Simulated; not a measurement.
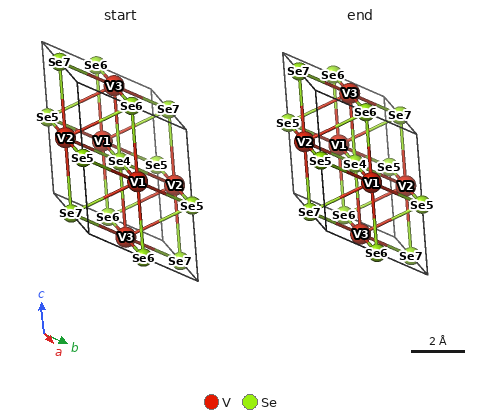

The structure of solid V3Se4 (a generated structure, set up in Im-3m) (coarse preliminary run) before (left) and after (right) a relaxation, at one scale.

Style: ball-and-stick. Shown: the cell of the calculation, slightly off an axis.

All numbers below come from an electronic-structure code, DFT PBE, scalar-relativistic, plane waves, PAW.

Input file:
```yaml
crystal:
  lattice:
    - [-3.37602044, 3.37602044, 3.37602044]
    - [3.37602044, -3.37602044, 3.37602044]
    - [3.37602044, 3.37602044, -3.37602044]
  atoms:
    - { symbol: V, position: [0.0, 0.5, 0.5], spin: 2.0 }
    - { symbol: V, position: [0.5, 0.0, 0.5], spin: 2.0 }
    - { symbol: V, position: [0.5, 0.5, 0.0], spin: 2.0 }
    - { symbol: Se, position: [0.5, 0.5, 0.5] }
    - { symbol: Se, position: [0.0, 0.0, 0.5] }
    - { symbol: Se, position: [0.0, 0.5, 0.0] }
    - { symbol: Se, position: [0.5, 0.0, 0.0] }
basis:
  ecutwfc: 420
kpoints:
  mp_grid: { grid: [4, 4, 4] }
hamiltonian:
  xc: pbe
scf:
  occupations: { method: gaussian, width: 0.1 }
  lower_state_search: "off"
output:
  forces: true
  stress: true
  eigenvalues: true
  populations: true
magnetization:
  spin_polarized: true
relax:
  adjacent_minimum: "off"
  f_tol: 0.04
  max_steps: 70
  cell: { stress_tol: 0.4 }
```

Command:
```bash
dft run input.yaml --threads 1 --pin off --max-ram 2560MiB --backend cpu --events-out ev --progress --plain --runs-dir out
```

Q: Describe what moved and what it gained.

A: After 4 accepted moves (6 points after the start) the energy has fallen by 0.953 eV per cell of the calculation. All forces vanish by symmetry, so only the cell relaxes. Pressure: −9.81 GPa at the start and 0.22 GPa at the end. The line search rejected the trial step at point 3 of the run, counted from 0. At 1 point the geometry stayed and the basis and grid were re-selected for the new cell (energy shift of 5.2 meV per cell of the calculation at most each time). No atom moves by more than 0.005 Å relative to the cell. Cell: a = b = c 5.847 → 5.423 Å (−7.3 %). Volume −20.2 %. Near-neighbour distances that change, for instance: V1–Se4 2.924 → 2.712 Å. The space group stays Im-3m (No. 229). The run may lie on a higher electronic state than the lowest, so the end point isn't shown to be the ground-state structure. The run took 81 s on 1 thread of Intel(R) Xeon(R) 6975P-C (Granite Rapids), on a shared host, peak memory 0.81 GiB.
